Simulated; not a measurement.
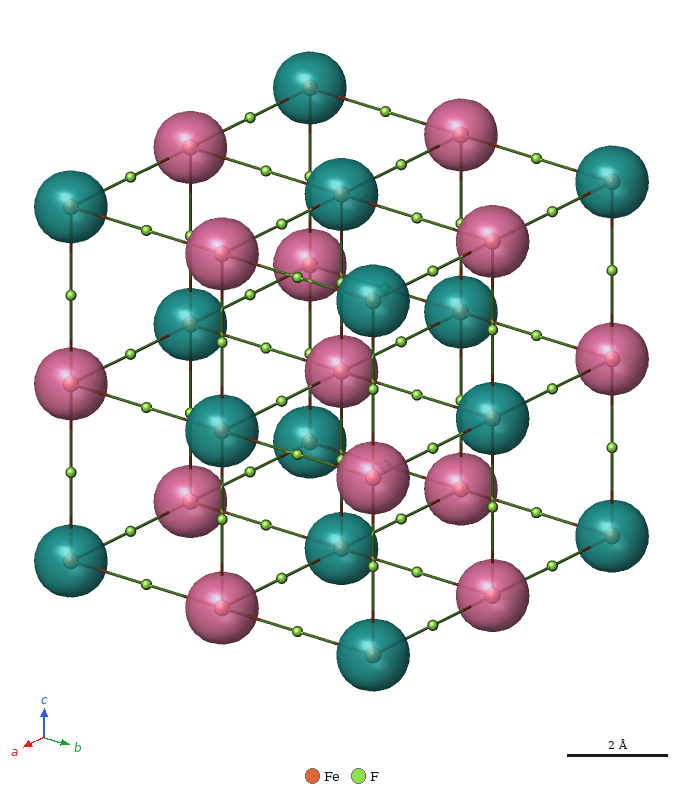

FeF$_{3}$. Isosurfaces of the spin density at +0.5 (teal) and −0.5 e/Å³ (pink), seen at an oblique angle. Sticks mark near contacts.

Space group Pm-3m (the run itself found Fm-3m); started from the ReO3 prototype, which need not be the ambient phase; spin-polarised.

The calculation used an electronic-structure code, DFT PBE, scalar-relativistic, plane waves, PAW.

Core electrons are frozen (PAW), and the valence fields are smoothed inside the atomic spheres.

```cif
data_structure
_symmetry_space_group_name_H-M 'P 1'
_symmetry_Int_Tables_number 1
_cell_length_a 7.7798
_cell_length_b 7.7798
_cell_length_c 7.7798
_cell_angle_alpha 90.000
_cell_angle_beta 90.000
_cell_angle_gamma 90.000
_cell_volume 470.88
loop_
_atom_site_label
_atom_site_type_symbol
_atom_site_fract_x
_atom_site_fract_y
_atom_site_fract_z
_atom_site_occupancy
Fe1 Fe 0.00000 0.00000 0.00000 1
Fe2 Fe 0.00000 0.50000 0.50000 1
Fe3 Fe 0.50000 0.00000 0.50000 1
Fe4 Fe 0.50000 0.50000 0.00000 1
F1 F 0.25000 0.00000 0.00000 1
F2 F 0.25000 0.50000 0.50000 1
F3 F 0.75000 0.00000 0.50000 1
F4 F 0.75000 0.50000 0.00000 1
F5 F 0.00000 0.00000 0.25000 1
F6 F 0.00000 0.50000 0.75000 1
F7 F 0.50000 0.00000 0.75000 1
F8 F 0.50000 0.50000 0.25000 1
F9 F 0.00000 0.25000 0.00000 1
F10 F 0.00000 0.75000 0.50000 1
F11 F 0.50000 0.25000 0.50000 1
F12 F 0.50000 0.75000 0.00000 1
Fe5 Fe 0.00000 0.00000 0.50000 1
Fe6 Fe 0.00000 0.50000 0.00000 1
Fe7 Fe 0.50000 0.00000 0.00000 1
Fe8 Fe 0.50000 0.50000 0.50000 1
F13 F 0.25000 0.00000 0.50000 1
F14 F 0.25000 0.50000 0.00000 1
F15 F 0.75000 0.00000 0.00000 1
F16 F 0.75000 0.50000 0.50000 1
F17 F 0.00000 0.00000 0.75000 1
F18 F 0.00000 0.50000 0.25000 1
F19 F 0.50000 0.00000 0.25000 1
F20 F 0.50000 0.50000 0.75000 1
F21 F 0.00000 0.25000 0.50000 1
F22 F 0.00000 0.75000 0.00000 1
F23 F 0.50000 0.25000 0.00000 1
F24 F 0.50000 0.75000 0.50000 1
```

**Which atoms carry the moments, and with what signs?**

The largest spin moments sit on Fe: +3.8 μB (×4) and −3.8 μB (×4) in one cell of 32 atoms: antiferromagnetic in this solution, which needn't be the ground state, with every nearest magnetic neighbour opposed. The cell of the calculation (8 atoms) carries 0.0 μB of net spin moment.

Cost: the run behind this (8 atoms in its input, 2 SCF iterations) took 60 s (wall time) on 2 threads of Arm Neoverse V2, with a peak memory of 0.88 GiB. Command: `dft run input.yaml --threads 2 --pin off --max-ram 2662MiB --backend cpu --events-out ev --progress --plain --runs-dir out`. The host was shared, so the time is rough. The program was a development build.
